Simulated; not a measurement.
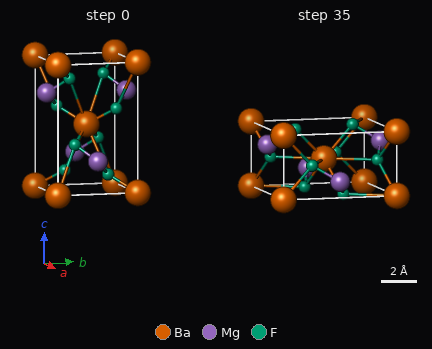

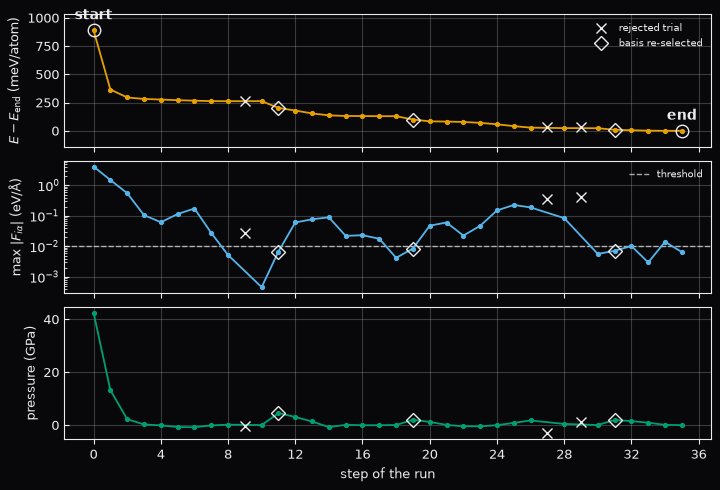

First and last geometry of a relaxation of crystalline BaMgF$_{4}$ (built on the InPS4-82 type type), with the history of the run. The picture is a ball-and-stick view of the conventional cell (2 times the calculation's cell), seen slightly off an axis. Lengths and directions refer to the drawn axes.

Method: DFT, PBEsol, plane waves, PAW. (plane-wave cutoff 420 eV; k-point mesh 6 × 6 × 6; occupations fermi dirac; smearing width 0.03 eV; no spin polarisation; cell and atoms relaxed; force threshold 0.01 eV/Å; at most 120 steps)

What do the curves and the structures tell?

Answer. The run was cut off at its time limit before the relaxation converged, so the last structure is only a point on the way. After 29 accepted moves (35 points after the start) the energy has fallen by 890 meV per atom. Largest force component: 4.1 eV/Å at the start, 0.0065 eV/Å at the end. The pressure goes from 42.45 to −0.02 GPa. The line search rejected the trial steps at points 9, 27, 29 of the run, counted from 0. The SCF was repeated 3 times at an unchanged geometry on a basis and grid sized afresh for the cell, which shifted the energy by 59.7 meV per atom at most. The largest moves relative to the cell, 0.85 Å, are those of F atoms. Mg and Ba stay in place. Cell: a = b 4.789 → 6.796 Å (+41.9 %), c 7.592 → 3.742 Å (−50.7 %). Volume −0.7 %. Among the contacts that change: Ba–F 5.046 → 2.746 Å, Ba–F 2.089 → 3.161 Å, Ba–F 3.219 → 2.716 Å, Ba–Mg 3.055 → 3.525 Å. New near contacts form: Ba–F (5.05 → 2.75 Å). Bond angles that change, for instance: Ba–F–Mg 69.0° → 98.8°, Ba–F–Ba 146.0° → 122.5°, Ba–F–Mg 106.7° → 84.8°. The space group stays I-4 (No. 82).

The PBEsol relaxation behind this (6 atoms in its input) was stopped at its time limit after 9.2 min of wall time on 2 threads of Intel Xeon at 2.5 GHz (Skylake/Cascade Lake), with a peak memory of 0.44 GiB. Command: `dft run input.yaml --threads 2 --pin off --max-ram 2211MiB --backend cpu --events-out ev --progress --plain --runs-dir out`. The host was shared, so the time is rough. The program was a development build.
